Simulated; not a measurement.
# Field-gradient calculation of H$_{5}$ClO$_{2}$ (part 2 of 2)

H$_{5}$ClO$_{2}$ (P2₁/c, 32 atoms in the cell); DFT, PBE, plane-wave PAW, default files, scalar-relativistic, no spin polarisation; cutoff 550 eV, 6×2×4 k-mesh, Fermi–Dirac smearing of 0.02 eV. It belongs to a series of runs on one base structure; here: cutoff 550 eV at the relaxed positions.

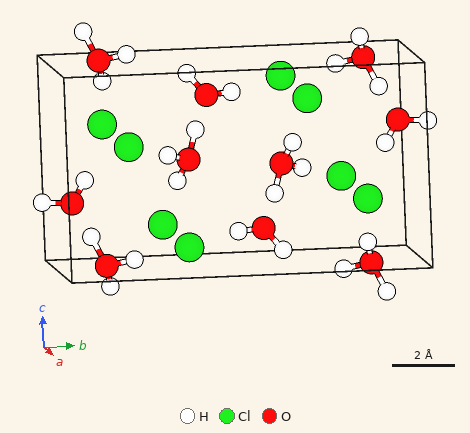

*The structure as given in the input (ball-and-stick view of the cell of the calculation, seen slightly off an axis).*

Output, continued
```
  k-point 1: bands = ["-20.9026", "-20.8810", "-20.8324", "-20.8147", "-19.7339", "-19.7248", "-19.6240", "-19.6186", "-13.1890", "-13.1532", "-13.1276", "-13.0950", "-8.4255", "-8.3810", "-8.3560", "-8.3076", "-8.1759", "-8.0863", "-7.9983", "-7.9680", "-7.5520", "-7.5341", "-7.5064", "-7.4850", "-4.5992", "-4.5184", "-4.4571", "-4.3387", "-3.1636", "-3.1214", "-3.0752", "-3.0023", "-2.2858", "-2.2654", "-1.8905", "-1.8044", "-1.6948", "-1.5053", "-1.3074", "-1.2707", "-1.1723", "-1.0403", "-1.0377", "-0.9054", "-0.7924", "-0.7781", "-0.7505", "-0.6794", "5.1126", "6.4651", "6.7035", "6.9876", "7.6935", "7.7499", "8.0626", "8.4218", "8.4648", "8.7038", "8.9386", "9.1765", "9.3421", "9.5466", "9.7083", "9.7566", "9.8156", "10.0512", "10.1028", "10.2919", "10.3718", "10.4708", "10.5497", "10.8616", "11.2325", "11.4629", "11.4728", "11.9616", "12.2577", "12.2939", "12.4761", "12.6119"]
  k-point 2: bands = ["-20.8846", "-20.8846", "-20.8271", "-20.8271", "-19.7458", "-19.7458", "-19.6105", "-19.6105", "-13.1725", "-13.1725", "-13.1009", "-13.1009", "-8.4018", "-8.4018", "-8.3794", "-8.3794", "-8.0580", "-8.0580", "-8.0013", "-8.0013", "-7.5706", "-7.5706", "-7.5118", "-7.5118", "-4.4971", "-4.4971", "-4.3560", "-4.3560", "-3.1479", "-3.1479", "-3.0443", "-3.0443", "-2.2432", "-2.2432", "-1.9417", "-1.9417", "-1.5664", "-1.5664", "-1.4808", "-1.4808", "-1.0523", "-1.0523", "-0.9271", "-0.9271", "-0.7747", "-0.7747", "-0.7354", "-0.7354", "6.1292", "6.1292", "7.0292", "7.0292", "7.4347", "7.4347", "7.8007", "7.8007", "8.4995", "8.4995", "9.1820", "9.1820", "9.6024", "9.6024", "9.9261", "9.9261", "10.0758", "10.0758", "10.3399", "10.3399", "10.4747", "10.4747", "10.6691", "10.6691", "10.8809", "10.8809", "11.6267", "11.6267", "12.0042", "12.0042", "12.5731", "12.5731"]
  k-point 27: bands = ["-20.8391", "-20.8391", "-20.7894", "-20.7894", "-19.7208", "-19.7208", "-19.6394", "-19.6394", "-13.0750", "-13.0750", "-13.0387", "-13.0387", "-8.4564", "-8.4564", "-8.4196", "-8.4196", "-8.1581", "-8.1581", "-8.1428", "-8.1428", "-7.6662", "-7.6662", "-7.4151", "-7.4151", "-4.5177", "-4.5177", "-4.4478", "-4.4478", "-3.4837", "-3.4837", "-3.3614", "-3.3614", "-2.4386", "-2.4386", "-1.8074", "-1.8074", "-1.4829", "-1.4829", "-1.3409", "-1.3409", "-1.2428", "-1.2428", "-1.1901", "-1.1901", "-1.0102", "-1.0102", "-1.0054", "-1.0054", "6.9349", "6.9349", "7.2157", "7.2157", "7.7927", "7.7927", "8.0622", "8.0622", "8.5920", "8.5920", "9.0697", "9.0697", "9.2658", "9.2658", "9.6723", "9.6723", "10.2221", "10.2221", "10.2656", "10.2656", "10.8111", "10.8111", "11.0127", "11.0127", "11.3669", "11.3669", "11.9359", "11.9359", "12.2220", "12.2220", "12.3754", "12.3754"]
--- Löwdin populations: 32 sites ---
  site symbol       q [e]
     0      H      0.6276
     1      H      0.6276
     2      H      0.6276
     3      H      0.6276
     4      H      0.6206
     5      H      0.6206
     6      H      0.6206
     7      H      0.6206
     8      H      0.6217
     9      H      0.6217
    10      H      0.6217
    11      H      0.6217
    12      H      0.6176
    13      H      0.6176
    14      H      0.6176
    15      H      0.6176
    16      H      0.6205
    17      H      0.6205
    18      H      0.6205
    19      H      0.6205
    20     Cl      7.5152
    21     Cl      7.5152
    22     Cl      7.5152
    23     Cl      7.5152
    24      O      6.6200
    25      O      6.6200
    26      O      6.6200
    27      O      6.6200
    28      O      6.5550
    29      O      6.5550
    30      O      6.5550
    31      O      6.5550
  spilling = 0.008406 (of n_electrons = 96.000000)
```

File populations.tsv
```
# site	symbol	l	j	q
# orbitals = lowdin
# n_electrons = 96.000000
# spilling = 0.008406
0	H	0_1S	-	0.627639
1	H	0_1S	-	0.627639
2	H	0_1S	-	0.627639
3	H	0_1S	-	0.627639
4	H	0_1S	-	0.620593
5	H	0_1S	-	0.620593
6	H	0_1S	-	0.620593
7	H	0_1S	-	0.620593
8	H	0_1S	-	0.621721
9	H	0_1S	-	0.621721
10	H	0_1S	-	0.621721
11	H	0_1S	-	0.621721
12	H	0_1S	-	0.617571
13	H	0_1S	-	0.617571
14	H	0_1S	-	0.617571
15	H	0_1S	-	0.617571
16	H	0_1S	-	0.620478
17	H	0_1S	-	0.620478
18	H	0_1S	-	0.620478
19	H	0_1S	-	0.620478
20	Cl	0_3S	-	1.921179
20	Cl	1_3P	-	5.594048
21	Cl	0_3S	-	1.921179
21	Cl	1_3P	-	5.594048
22	Cl	0_3S	-	1.921179
22	Cl	1_3P	-	5.594048
23	Cl	0_3S	-	1.921179
23	Cl	1_3P	-	5.594048
24	O	0_2S	-	1.589354
24	O	1_2P	-	5.030676
25	O	0_2S	-	1.589354
25	O	1_2P	-	5.030676
26	O	0_2S	-	1.589354
26	O	1_2P	-	5.030676
27	O	0_2S	-	1.589354
27	O	1_2P	-	5.030676
28	O	0_2S	-	1.593739
28	O	1_2P	-	4.961270
29	O	0_2S	-	1.593739
29	O	1_2P	-	4.961270
30	O	0_2S	-	1.593739
30	O	1_2P	-	4.961270
31	O	0_2S	-	1.593739
31	O	1_2P	-	4.961270
```

File v_z.tsv
```
# z_ang	v_es[eV]	v_tot[eV]
# format = dft-planar-average/11
# xc	pbe
# density_cutoff_ev	2200
# datasets	H=:simpson_from_first_knot:soft	Cl=:simpson_from_first_knot:soft	O=:simpson_from_first_knot:soft
# lattice	3.991000000	0.000000000	0.000000000
# lattice	0.000000000	12.055000000	0.000000000
# lattice	-1.229807926	0.000000000	6.584130654
# sites	32
# site	1	0.324245125	1.826404908	5.937904756
# site	1	1.822042986	7.853904908	3.938291225
# site	1	2.436946949	10.228595092	0.646225898
# site	1	0.939149088	4.201095092	2.645839429
# site	1	0.334185858	1.241551980	2.670634711
# site	1	3.041910179	7.269051980	0.621430616
# site	1	2.427006216	10.813448020	3.913495943
# site	1	-0.280718105	4.785948020	5.962700038
# site	1	2.647086650	2.389767140	0.426865012
# site	1	0.729009387	8.417267140	2.865200315
# site	1	0.114105424	9.665232860	6.157265642
# site	1	2.032182687	3.637732860	3.718930339
# site	1	1.473395517	1.207557786	1.008948209
# site	1	1.902700520	7.235057786	2.283117118
# site	1	1.287796557	10.847442214	5.575182445
# site	1	0.858491554	4.819942214	4.301013536
# site	1	0.491010927	11.837244071	2.020993430
# site	1	2.885085109	5.809744071	1.271071897
# site	1	2.270181146	0.217755929	4.563137224
# site	1	-0.123893036	6.245255929	5.313058757
# site	17	-0.160087871	3.959591735	0.988976373
# site	17	3.536183908	9.987091735	2.303088954
# site	17	2.921279945	8.095408265	5.595154281
# site	17	-0.774991834	2.067908265	4.281041700
# site	8	0.859212218	0.704073178	2.024459477
# site	8	2.516883819	6.731573178	1.267605850
# site	8	1.901979856	11.350926822	4.559671177
# site	8	0.244308254	5.323426822	5.316524804
# site	8	2.119130846	1.579257663	0.152858435
# site	8	1.256965191	7.606757663	3.139206892
# site	8	0.642061228	10.475742337	6.431272219
# site	8	1.504226882	4.448242337	3.444923762
0.000000	2.130501e0	-5.568160e0
0.124037	2.067982e0	-5.645626e0
0.248074	1.884365e0	-5.861209e0
0.372111	1.564579e0	-6.226174e0
0.496148	1.315231e0	-6.528535e0
0.620185	1.096748e0	-6.795528e0
0.744222	9.279598e-1	-7.001978e0
0.868259	8.565579e-1	-7.099154e0
0.992296	7.356036e-1	-7.237764e0
1.116333	6.937444e-1	-7.301939e0
1.240370	8.291416e-1	-7.193223e0
1.364407	1.168392e0	-6.874161e0
1.488444	1.486215e0	-6.591884e0
1.612481	1.685307e0	-6.425194e0
1.736519	1.685307e0	-6.425194e0
1.860556	1.486215e0	-6.591884e0
1.984593	1.168392e0	-6.874161e0
2.108630	8.291416e-1	-7.193223e0
2.232667	6.937444e-1	-7.301939e0
2.356704	7.356036e-1	-7.237764e0
2.480741	8.565579e-1	-7.099154e0
2.604778	9.279598e-1	-7.001978e0
2.728815	1.096748e0	-6.795528e0
2.852852	1.315231e0	-6.528535e0
2.976889	1.564579e0	-6.226174e0
3.100926	1.884365e0	-5.861209e0
3.224963	2.067982e0	-5.645626e0
3.349000	2.130501e0	-5.568160e0
3.473037	2.067982e0	-5.645626e0
3.597074	1.884365e0	-5.861209e0
3.721111	1.564579e0	-6.226174e0
3.845148	1.315231e0	-6.528535e0
3.969185	1.096748e0	-6.795528e0
4.093222	9.279598e-1	-7.001978e0
4.217259	8.565579e-1	-7.099154e0
4.341296	7.356036e-1	-7.237764e0
4.465333	6.937444e-1	-7.301939e0
4.589370	8.291416e-1	-7.193223e0
4.713407	1.168392e0	-6.874161e0
4.837444	1.486215e0	-6.591884e0
4.961481	1.685307e0	-6.425194e0
5.085519	1.685307e0	-6.425194e0
5.209556	1.486215e0	-6.591884e0
5.333593	1.168392e0	-6.874161e0
5.457630	8.291416e-1	-7.193223e0
5.581667	6.937444e-1	-7.301939e0
5.705704	7.356036e-1	-7.237764e0
5.829741	8.565579e-1	-7.099154e0
5.953778	9.279598e-1	-7.001978e0
6.077815	1.096748e0	-6.795528e0
6.201852	1.315231e0	-6.528535e0
6.325889	1.564579e0	-6.226174e0
6.449926	1.884365e0	-5.861209e0
6.573963	2.067982e0	-5.645626e0
```

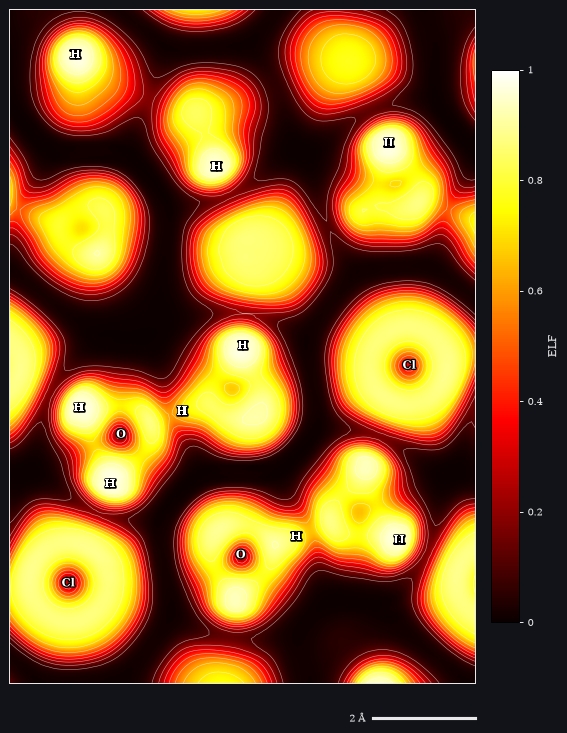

*Electron localisation function on the (111) plane of the conventional cell.*

The section cuts through H, Cl and O sites. O–H (1.13 Å): the ELF peaks at about 0.90 between the atoms. In a PAW calculation such maps are meaningful between the atoms, not at the nuclei.

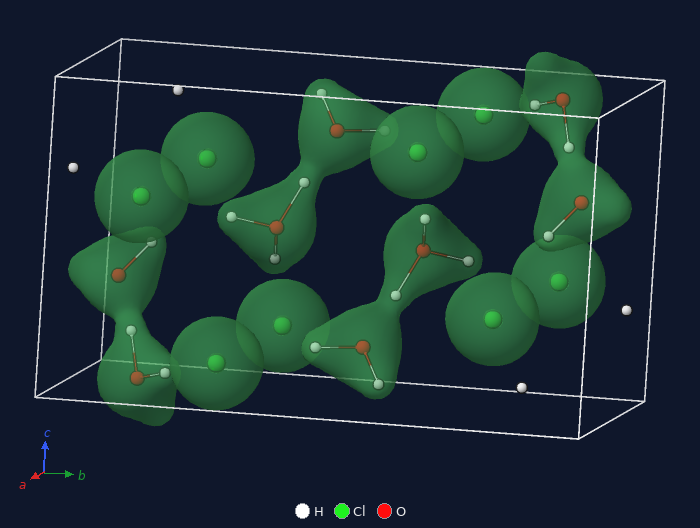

*Isosurface of the valence charge density (pseudo) at 0.6 e/Å³ (green), seen slightly off an axis. Sticks mark near contacts. The outline is the cell set on symmetry axes.*

At this value the density breaks into separate islands; it holds about 70 % of the electrons treated as valence. It is pinched off along the Cl–H (2.00 Å) and Cl–H (2.04 Å) contacts. On the grid the lowest density along these lines, outside the cores, is 2 e/Å³ (O–H, 0.99 Å), 0.28 e/Å³ (Cl–H, 2.00 Å), 1.4 e/Å³ (O–H, 1.13 Å) and 0.25 e/Å³ (Cl–H, 2.04 Å).

The run was set up as follows.

The input
```yaml
crystal:
  lattice:
    - [3.991, 0.0, 0.0]
    - [0.0, 12.055, 0.0]
    - [-1.2298079262, 0.0, 6.5841306537]
  atoms:
    - { symbol: H, position: [0.3591452322, 0.1515060065, 0.9018509911] }
    - { symbol: H, position: [0.6408547678, 0.6515060065, 0.5981490089] }
    - { symbol: H, position: [0.6408547678, 0.8484939935, 0.0981490089] }
    - { symbol: H, position: [0.3591452322, 0.3484939935, 0.4018509911] }
    - { symbol: H, position: [0.2087238148, 0.1029906246, 0.405616907] }
    - { symbol: H, position: [0.7912761852, 0.6029906246, 0.094383093] }
    - { symbol: H, position: [0.7912761852, 0.8970093754, 0.594383093] }
    - { symbol: H, position: [0.2087238148, 0.3970093754, 0.905616907] }
    - { symbol: H, position: [0.6832418074, 0.1982386678, 0.064832403] }
    - { symbol: H, position: [0.3167581926, 0.6982386678, 0.435167597] }
    - { symbol: H, position: [0.3167581926, 0.8017613322, 0.935167597] }
    - { symbol: H, position: [0.6832418074, 0.3017613322, 0.564832403] }
    - { symbol: H, position: [0.4163995343, 0.1001706998, 0.1532393967] }
    - { symbol: H, position: [0.5836004657, 0.6001706998, 0.3467606033] }
    - { symbol: H, position: [0.5836004657, 0.8998293002, 0.8467606033] }
    - { symbol: H, position: [0.4163995343, 0.3998293002, 0.6532393967] }
    - { symbol: H, position: [0.2176144946, 0.9819364638, 0.3069491686] }
    - { symbol: H, position: [0.7823855054, 0.4819364638, 0.1930508314] }
    - { symbol: H, position: [0.7823855054, 0.0180635362, 0.6930508314] }
    - { symbol: H, position: [0.2176144946, 0.5180635362, 0.8069491686] }
    - { symbol: Cl, position: [0.0061730747, 0.3284605338, 0.1502060674] }
    - { symbol: Cl, position: [0.9938269253, 0.8284605338, 0.3497939326] }
    - { symbol: Cl, position: [0.9938269253, 0.6715394662, 0.8497939326] }
    - { symbol: Cl, position: [0.0061730747, 0.1715394662, 0.6502060674] }
    - { symbol: O, position: [0.3100346126, 0.0584050749, 0.307475593] }
    - { symbol: O, position: [0.6899653874, 0.5584050749, 0.192524407] }
    - { symbol: O, position: [0.6899653874, 0.9415949251, 0.692524407] }
    - { symbol: O, position: [0.3100346126, 0.4415949251, 0.807475593] }
    - { symbol: O, position: [0.5381313709, 0.1310043686, 0.023216191] }
    - { symbol: O, position: [0.4618686291, 0.6310043686, 0.476783809] }
    - { symbol: O, position: [0.4618686291, 0.8689956314, 0.976783809] }
    - { symbol: O, position: [0.5381313709, 0.3689956314, 0.523216191] }
kpoints:
  mp_grid: { grid: [6, 2, 4] }
scf:
  occupations: { method: fermi_dirac, width: 0.02 }
hamiltonian:
  xc: pbe
  pseudopotentials: { kind: paw }
output:
  forces: true
  stress: true
  populations: true
  efg:
    quadrupole_moments_barn: { H: 0.00285783, Cl: -0.08112, O: -0.02558 }
    contact_densities: true
  write_density: true
  write_potential: true
  elf: true
  volumetric_format: npy
basis:
  ecutwfc: 550
```

Command:
```bash
dft run input.yaml --threads 1 --pin off --max-ram 3072MiB --backend cpu --events-out ev --progress --plain --runs-dir out
```

Results in brief

- outcome: converged
- space group (tolerance 0.01 Å): P2₁/c (14)
- electrons treated: 96
- free energy: −9185.2476 eV
- Fermi energy: 2.012 eV
- gap on the k-point mesh: 5.32 eV
- pressure: 1.10 GPa
- field gradient V_zz (10²¹ V/m²): H 2.67, H 2.67, H 2.67, H 2.67, H 3.25, H 3.25, H 3.25, H 3.25 (the first 8 of 32 sites)
- largest force (length of the vector): 0.034 eV/Å
- hardware: 1 thread of Arm Neoverse V1, 24 GiB of memory available, shared host
- wall time: 98 s
- peak memory: 1.1 GiB
